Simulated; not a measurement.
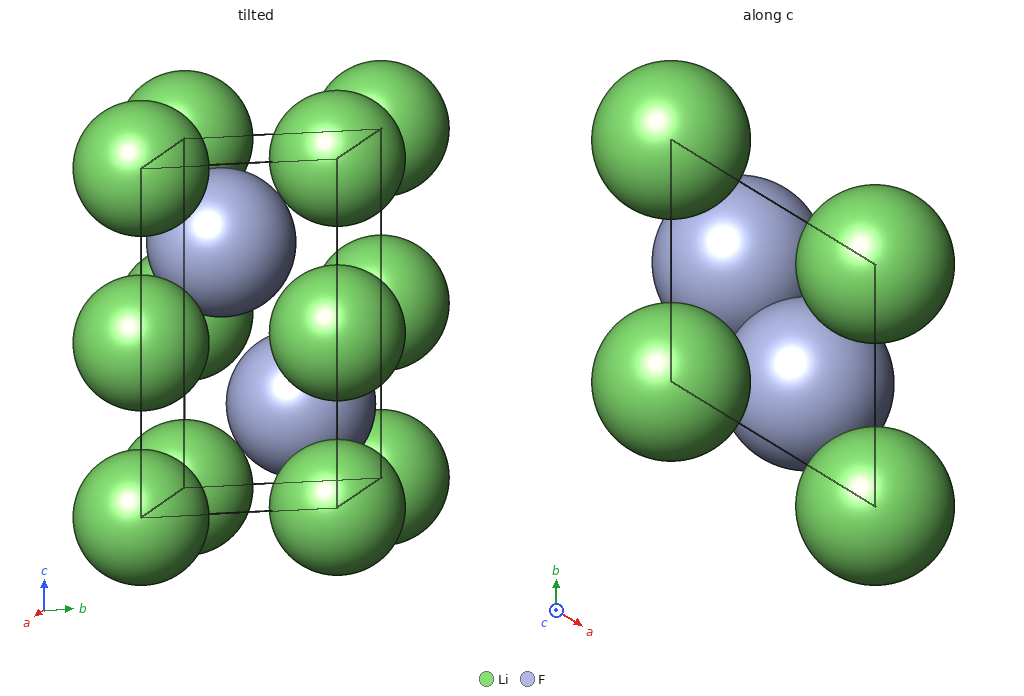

Space-filling representation of a periodic structure, projected slightly off an axis and along the c axis. The parallelepiped is the unit cell.

LiF, a = 2.776 Å, b = 2.813 Å, c = 4.783 Å, α = 90.00°, β = 90.00°, γ = 121.32°. Strictly the space group is P2_1/m (No. 11, within 0.01 Å). It is a distorted form of a primitive hexagonal structure, space group P6_3/mmc (No. 194) within 0.25 Å: nickel arsenide (NiAs) type. Its origin is a structure type filled with these elements by a generator (whether the compound takes this form wasn't checked). The cell was then strained or its atoms displaced on purpose. It was run through an electronic-structure code as a DFT input.

This one geometry was computed with an electronic-structure code (DFT, plane waves, PAW) at three levels of theory: r2SCAN, HSE06 and PBE. It was relaxed with r2SCAN and then strained.

**Which level gives the highest pressure at this volume, and what does that say about its equilibrium volume?**

Highest: PBE (4.5 GPa), which points to the largest equilibrium volume. Lowest, with the smallest volume: r2SCAN (0.1 GPa). Levels within 0.5 GPa of each other can't be told apart.

**How does the band gap change with the level of theory?**

PBE: a gap of 9.17 eV, direct; r2SCAN: a gap of 10.14 eV, direct; HSE06: a gap of 11.49 eV, direct.

**Collect the results in a table.**

| level | cutoff (eV) | k-mesh of the run's cell | gap (eV) | pressure (GPa) |
| --- | --- | --- | --- | --- |
| r2SCAN | 500 | 12×12×6 | 10.14 | 0.1 |
| HSE06 | 420 | 9×9×4 | 11.49 | 1.3 |
| PBE | 420 | 12×12×6 | 9.17 | 4.5 |

Gaps are taken on the k-mesh, the band path or extra points of each run.

Wall time of the runs with 4 atoms in the input: PBE single point, 1.8 s; r2SCAN single point, 3.9 s; HSE06 single point, 38 s. They ran on 4 threads (processor not recorded). Launch command: `dft run input.yaml --threads 4 --pin off --max-ram 3686MiB --backend cpu --events-out ev --progress --plain --runs-dir out`. Each time covers all that its run computed. The program was a development build.
